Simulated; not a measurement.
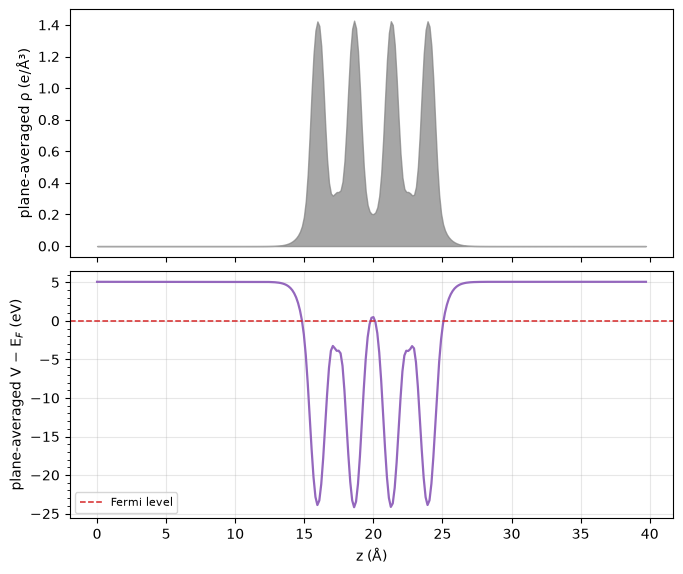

*Nb2H. Plane average of the electrostatic potential energy of an electron and of the valence charge density (pseudo) across the slab.*

A structure generated by program, which may or may not match a known phase.

Theory: DFT PBE+D3(BJ), scalar-relativistic, plane waves, PAW.

The density is the valence pseudo-density of a PAW calculation; it isn't the true density close to the nuclei.

**What is the work function?**

The potential is flat in the vacuum, 5.1 eV above the Fermi level; this is the work function, the same on both faces.

**What are the slab's thickness and the vacuum gap?**

The outermost nuclei are 8.0 Å apart, in 6 atomic planes; the rest of the cell's height, 31.9 Å, is vacuum.

The PBE+D3(BJ) cell relaxation behind this (6 atoms in its input) needed 9.8 min (wall time) on one thread of Intel Xeon at 2.5 GHz (Skylake/Cascade Lake), with a peak memory of 0.62 GiB. The host was shared, so the time is rough. The program was a development build.
